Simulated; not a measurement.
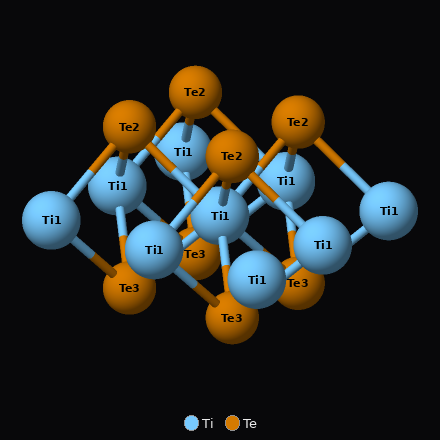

The system is a two-dimensional sheet of TiTe₂ of the 1H type (3 atoms in the cell); the picture shows the reference structure. 
- The lattice constant and the thickness of a sheet are varied, nothing relaxed.
- The first coordinate is: lattice constant a of the sheet (both vectors scaled alike); the second: thickness: height of Te2 above Te3, all heights scaled alike.
- The scan uses a 7 × 7 grid.
- Points are written as (first, second).
- Energies are in meV/atom, from the lowest grid point.
- All numbers below come from DFT PBE+D3(BJ), scalar-relativistic, plane waves, PAW. Settings: cutoff 420 eV, k-mesh 12×12×1, gaussian smearing 0.01 eV, no spin polarisation.

Its coordinates:

```xyz
3
Lattice="3.6870 0.0000 0.0000 -1.8435 3.1930 0.0000 0.0000 0.0000 32.0000" Properties=species:S:1:pos:R:3 pbc="T T T"
Ti    0.0000    0.0000   16.0000
Te    0.0000    2.1287   17.7920
Te    0.0000    2.1287   14.2080
```

Range: lattice constant a of the sheet (both vectors scaled alike) from 3.392 to 3.982 Å; thickness: height of Te2 above Te3, all heights scaled alike from 3.211 to 3.957 Å.

**What landscape does the calculation give?**

The lowest grid point is at (3.687 Å, 3.584 Å). It is the only kind of minimum in the scanned range. The highest grid point, (3.392 Å, 3.211 Å), lies 508 meV/atom above the lowest. Round the minimum the valley is somewhat tilted: raising the first coordinate shifts the best value of the second coordinate downwards (coupling k₁₂/√(k₁₁k₂₂) about 0.5).

| second ↓, first → | 3.392 | 3.490 | 3.589 | 3.687 | 3.785 | 3.884 | 3.982 |
| --- | --- | --- | --- | --- | --- | --- | --- |
| 3.957 | 96 | 76 | 74 | 100 | 147 | 212 | 294 |
| 3.832 | 96 | 48 | 33 | 47 | 83 | 143 | 222 |
| 3.708 | 112 | 42 | 12 | 12 | 39 | 91 | 165 |
| 3.584 | 154 | 64 | 16 | 0 | 16 | 60 | 126 |
| 3.460 | 229 | 117 | 47 | 14 | 17 | 51 | 108 |
| 3.335 | 346 | 206 | 111 | 61 | 48 | 68 | 115 |
| 3.211 | 508 | 337 | 215 | 143 | 113 | 118 | 151 |

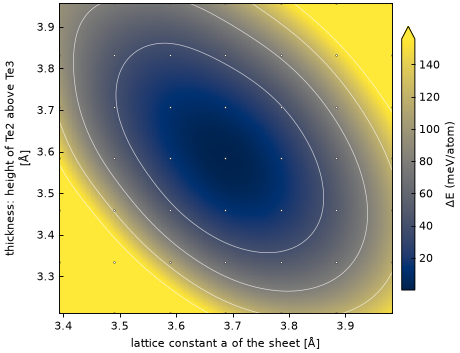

Drawn: a smooth colour map with a few white contour lines, dots at the grid points, one colour for all values above the top of the scale. Between grid points the surface is interpolated.

Each point was launched as `dft run input.yaml --threads 1 --pin off --max-ram 3072MiB --backend cpu --events-out ev --progress --plain --runs-dir out`. The whole map (49 points run) took 8 min on 1 thread of AMD EPYC 9R14 (Zen 4), on a shared host.
